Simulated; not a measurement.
# SnO: one change and its effect

System: SnO (Pm-3m, 2 atoms in the cell).
Method of the first run: DFT, r2SCAN, plane waves, PAW, no spin polarisation.

The structure was built on a prototype by a generator. The geometry comes from this level: r2SCAN (a point of a series of strains). Text and figures count atoms from 1; the logs count them from 0 in places.

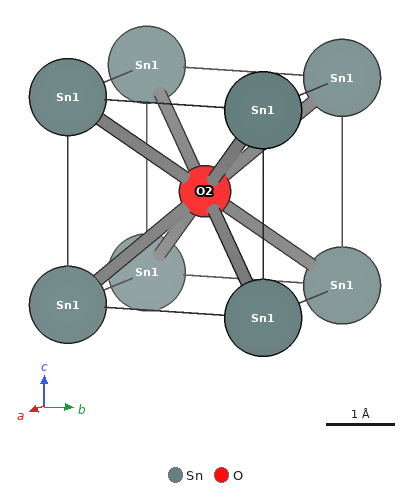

Figure 1. The structure as given in the input (ball-and-stick view of the cell of the calculation, seen slightly off an axis; atoms are numbered from 1 in the order of the input).

### Input file, the first run
```yaml
crystal:
  lattice:
    - [3.1207858608, 0.0, 0.0]
    - [0.0, 3.1207858608, 0.0]
    - [0.0, 0.0, 3.1207858608]
  atoms:
    - { symbol: Sn, position: [0.0, 0.0, 0.0] }
    - { symbol: O, position: [0.5, 0.5, 0.5] }
kpoints:
  mp_grid: { grid: [8, 8, 8] }
  band_path:
    path:
      - [0.0, 0.0, 0.0]
      - [0.0, 0.5, 0.0]
      - [0.5, 0.5, 0.0]
      - [0.5, 0.5, 0.5]
      - [0.0, 0.125, -0.5]
    npoints: 1
hamiltonian:
  xc: r2scan
scf:
  occupations: { method: fermi_dirac, width: 0.02 }
  n_extra_bands: 4
output:
  forces: true
  stress: true
  eigenvalues: true
```

Launched with:
```bash
dft run input.yaml --threads 4 --pin off --max-ram 3686MiB --backend cpu --events-out ev --progress --plain --runs-dir out
```

Hardware: 4 threads of an Arm (aarch64) CPU, shared host.

### Output, shortened to warnings, some set-up lines, iterations and results (the first run)
```
Basis set: ecut = 500 eV, 751 PW (Γ), exchange–correlation on 96×96×96 points (64 copies of the dense FFT grid, shifted against one another)
Symmetry: 48 space group operations
k-points: 35 of 512
Initial density: superposition of atomic densities (neutral atoms: chi_scale 0, normalization atom), corrected by the library's trained network
[...]
SCF iter   1: F=—  HF=-6605.418356 eV  |F-HF|=—  |Δ(HF+E_count)|=         —  Δρ=1.62e-2  dr2=1.13e-1  dr2_τ=4.00e-2  ethr=1.77e-3  ⟨swp⟩=6.0  Hψ=2652  notcnv=0
SCF iter   2: F=—  HF=-6605.454660 eV  |F-HF|=—  |Δ(HF+E_count)|=   3.63e-2  Δρ=2.02e-2  dr2=1.01e-1  dr2_τ=1.60e-2  ethr=5.64e-4  ⟨swp⟩=2.1  Hψ=1093  notcnv=0
SCF iter   3: F=—  HF=-6605.434571 eV  |F-HF|=—  |Δ(HF+E_count)|=   2.01e-2  Δρ=3.41e-3  dr2=3.84e-3  dr2_τ=1.40e-4  ethr=5.06e-4  ⟨swp⟩=2.0  Hψ=717  notcnv=0
SCF iter   4: F=—  HF=-6605.434529 eV  |F-HF|=—  |Δ(HF+E_count)|=   4.14e-5  Δρ=2.22e-3  dr2=1.61e-3  dr2_τ=1.22e-4  ethr=1.92e-5  ⟨swp⟩=2.4  Hψ=961  notcnv=0
SCF iter   5: F=—  HF=-6605.434253 eV  |F-HF|=—  |Δ(HF+E_count)|=   2.76e-4  Δρ=6.55e-4  dr2=1.35e-4  dr2_τ=2.61e-6  ethr=8.06e-6  ⟨swp⟩=1.8  Hψ=553  notcnv=0
SCF iter   6: F=—  HF=-6605.434230 eV  |F-HF|=—  |Δ(HF+E_count)|=   2.32e-5  Δρ=5.01e-5  dr2=6.31e-7  dr2_τ=7.88e-8  ethr=6.75e-7  ⟨swp⟩=1.9  Hψ=551  notcnv=0
SCF iter   7: F=—  HF=-6605.434231 eV  |F-HF|=—  |Δ(HF+E_count)|=   5.03e-7  Δρ=1.05e-5  dr2=2.81e-8  dr2_τ=2.32e-9  ethr=5.00e-10  ⟨swp⟩=5.7  Hψ=2272  notcnv=0
SCF iter   8: F=-6605.434231 eV  HF=-6605.434231 eV  |F-HF|=1.28e-8  |Δ(HF+E_count)|=   1.05e-8  Δρ=6.98e-6  dr2=1.75e-8  dr2_τ=6.09e-10  ethr=1.40e-10  ⟨swp⟩=2.2  Hψ=1396  …
SCF 1 converged in 8 iterations: F = -6605.434231 eV  dr2 = 1.75e-8
NSCF: frozen V_eff on 5 k-points
SCF converged after 8 iterations
Free energy (F): -6605.434231 eV
Harris-Foulkes:  -6605.434231 eV  (|F-HF|=1.28e-8)
Internal energy: -6605.433865 eV  (E = F + TS)
E sigma→0 (E₀):  -6605.434048 eV
Entropy (-TS):   -0.000366 eV (-0.183 meV/atom)
Fermi energy:    11.472796 eV
--- Per-component energies (eV) ---
  E_band       = -63.687683
  E_kinetic    = 358.832590
  E_local      = -926.285830  (includes V_loc(G=0)·N_el)
  E_nonlocal   = 13.775658
  E_hartree    = 539.487858
  E_xc         = -449.599747
  E_vxc        = -211.368201  (∫ρ·V_xc dr)
  E_paw        = -4312.904752  (= ΣΔE_a)
  E_vpaw       = -390.916880  (= ΣTr[D̂ρ^β])
  E_aug_tail   = 0.000956  (compensation charges beyond the density's cutoff)
  E_vtau       = 13.299284  (kinetic-family band-sum trace: ∫τ·v_τ [+ j·A + Jᵃ·Aᵃ] dr)
  E_ewald      = -1829.443977
  E_core_change = 0.703379  (= ΣΔE_core)
  E_smearing   = -0.000366  (= −TS)
  E_closure    = -0.000000  (closes the sum)
  Σ components = -6605.434231   (vs F -6605.434231, Δ=0.00e0)
--- Forces (eV/Å), atoms counted from 1 ---
  atom   1  Sn    -0.00000000     0.00000000    -0.00000000
  atom   2  O      0.00000000    -0.00000000    -0.00000000
  max |Σ_I F_I| component: 1.32e-29 eV/Å
--- Stress (GPa, compression-positive) ---
       -1.690791       0.000000       0.000000
        0.000000      -1.690791       0.000000
        0.000000       0.000000      -1.690791
  P = ⅓ Tr σ = -1.6908 GPa (-16.908 kbar)
```

The second run used a changed input.

### The two runs side by side

| quantity | the first run | the second run |
| --- | --- | --- |
| outcome | converged | converged |
| free energy per atom (eV) | −3302.7171 | −3295.0763 |
| gap on the mesh (eV) | 0.07 | 0.00 |
| pressure (GPa) | −1.69 | 1.20 |
| largest force (eV/Å) | 0.000 | 0.000 |
| SCF iterations | 8 | 6 |
| irreducible k-points | 35 | 35 |
| plane waves at Γ | 751 | 619 |

What was changed in the input?

The change (lines with − go, lines with + come):
```diff
-  xc: r2scan
+  xc: pbe
```

The total energies belong to different methods, so their difference says nothing on which is more stable or more accurate. The gap of 0.07 eV on the mesh closes. The pressure goes from −1.69 to 1.20 GPa. The functional changes from r2SCAN to PBE. The SCF takes 6 iterations against 8. The default cutoff goes from 500 to 420 eV with the change. The plane waves at Γ go from 751 to 619.

### Output, shortened to warnings, some set-up lines, iterations and results (the second run)
```
Basis set: ecut = 420 eV, 619 PW (Γ), exchange–correlation on 48×48×48 points (8 copies of the dense FFT grid, shifted against one another)
Symmetry: 48 space group operations
k-points: 35 of 512
Initial density: superposition of atomic densities (neutral atoms: chi_scale 0, normalization atom), corrected by the library's trained network
[...]
SCF iter   1: F=—  HF=-6590.156674 eV  |F-HF|=—  |Δ(HF+E_count)|=         —  Δρ=6.48e-3  dr2=1.57e-2  ethr=1.77e-3  ⟨swp⟩=6.0  Hψ=2628  notcnv=0
SCF iter   2: F=—  HF=-6590.153175 eV  |F-HF|=—  |Δ(HF+E_count)|=   3.50e-3  Δρ=2.58e-3  dr2=2.87e-3  ethr=7.86e-5  ⟨swp⟩=2.0  Hψ=961  notcnv=0
SCF iter   3: F=—  HF=-6590.152665 eV  |F-HF|=—  |Δ(HF+E_count)|=   5.10e-4  Δρ=4.82e-4  dr2=6.89e-5  ethr=1.44e-5  ⟨swp⟩=2.6  Hψ=745  notcnv=0
SCF iter   4: F=—  HF=-6590.152656 eV  |F-HF|=—  |Δ(HF+E_count)|=   8.91e-6  Δρ=1.32e-4  dr2=6.14e-6  ethr=3.44e-7  ⟨swp⟩=2.1  Hψ=724  notcnv=0
SCF iter   5: F=—  HF=-6590.152657 eV  |F-HF|=—  |Δ(HF+E_count)|=   1.30e-6  Δρ=2.44e-5  dr2=1.69e-7  ethr=3.07e-8  ⟨swp⟩=2.4  Hψ=630  notcnv=0
SCF iter   6: F=-6590.152657 eV  HF=-6590.152657 eV  |F-HF|=2.11e-9  |Δ(HF+E_count)|=   7.28e-8  Δρ=4.31e-6  dr2=4.13e-9  ethr=5.00e-10  ⟨swp⟩=4.9  Hψ=1958  notcnv=0
SCF 1 converged in 6 iterations: F = -6590.152657 eV  dr2 = 4.13e-9
NSCF: frozen V_eff on 5 k-points
SCF converged after 6 iterations
Free energy (F): -6590.152657 eV
Harris-Foulkes:  -6590.152657 eV  (|F-HF|=2.11e-9)
Internal energy: -6590.151970 eV  (E = F + TS)
E sigma→0 (E₀):  -6590.152314 eV
Entropy (-TS):   -0.000687 eV (-0.343 meV/atom)
Fermi energy:    11.522206 eV
--- Per-component energies (eV) ---
  E_band       = -50.102868
  E_kinetic    = 357.982102
  E_local      = -925.001597  (includes V_loc(G=0)·N_el)
  E_nonlocal   = 15.016449
  E_hartree    = 538.000047
  E_xc         = -457.542106
  E_vxc        = -191.247830  (∫ρ·V_xc dr)
  E_paw        = -4289.165217  (= ΣΔE_a)
  E_vpaw       = -382.852596  (= ΣTr[D̂ρ^β])
  E_aug_tail   = 0.002329  (compensation charges beyond the density's cutoff)
  E_ewald      = -1829.443977
  E_smearing   = -0.000687  (= −TS)
  E_closure    = 0.000000  (closes the sum)
  Σ components = -6590.152657   (vs F -6590.152657, Δ=0.00e0)
--- Forces (eV/Å), atoms counted from 1 ---
  atom   1  Sn    -0.00000000     0.00000000     0.00000000
  atom   2  O      0.00000000    -0.00000000    -0.00000000
  max |Σ_I F_I| component: 5.16e-30 eV/Å
--- Stress (GPa, compression-positive) ---
        1.198878       0.000000      -0.000000
        0.000000       1.198878       0.000000
        0.000000       0.000000       1.198878
  P = ⅓ Tr σ = 1.1989 GPa (11.989 kbar)
```

Wall time of the runs with 2 atoms in the input: PBE single point, 0.45 s; r2SCAN single point, 1 s. They ran on 4 threads (processor not recorded). This isn't a like-for-like benchmark. The program was a development build.
